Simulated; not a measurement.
Structure (in its standard cell), the input geometry of an electronic-structure calculation (not necessarily at equilibrium); the starting structure was generated, so it need not be a known form of this composition:

```cif
data_structure
_symmetry_space_group_name_H-M 'Fm-3m'
_symmetry_Int_Tables_number 225
_cell_length_a 4.2184
_cell_length_b 4.2184
_cell_length_c 4.2184
_cell_angle_alpha 90.000
_cell_angle_beta 90.000
_cell_angle_gamma 90.000
_cell_volume 75.07
loop_
_atom_site_label
_atom_site_type_symbol
_atom_site_symmetry_multiplicity
_atom_site_Wyckoff_symbol
_atom_site_fract_x
_atom_site_fract_y
_atom_site_fract_z
_atom_site_occupancy
Nb1 Nb 4 a 0.00000 0.00000 0.00000 1
```

Question: Predict the [110] zone-axis pattern (200 kV, kinematic, B = 0.5 Å²).

Answer: The spots form a centred rectangular net with both shortest vectors at d = 2.44 Å, 70.5° apart. They are -1 1 -1 and -1 1 1. The pattern has symmetry 2mm. The lattice centring (F) removes all reflections that break h + k = 2n, h + l = 2n.

Strongest reflections with d > 0.80 Å, one of each family (|F|² from tabulated Gaussian fits of the electron scattering factors, times a small damping for the curvature of the Ewald sphere):

```json
{"hkl": "1 -1 1", "d (Å)": "2.435", "I (strongest = 100)": "100"}
{"hkl": "0 0 2", "d (Å)": "2.109", "I (strongest = 100)": "76"}
{"hkl": "2 -2 0", "d (Å)": "1.491", "I (strongest = 100)": "35"}
{"hkl": "1 -1 3", "d (Å)": "1.272", "I (strongest = 100)": "23"}
{"hkl": "2 -2 2", "d (Å)": "1.218", "I (strongest = 100)": "20"}
{"hkl": "0 0 4", "d (Å)": "1.055", "I (strongest = 100)": "13"}
```

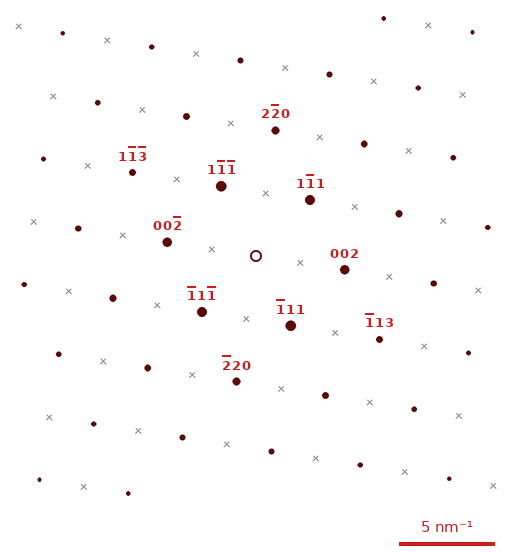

Calculated pattern, seen from the source side with [110] pointing towards the source; crosses mark the places of extinct reflections.

Time and hardware: the PBE single point with spin-orbit coupling behind this took 30 s of wall time on 4 threads (processor not recorded). The program was a development build.
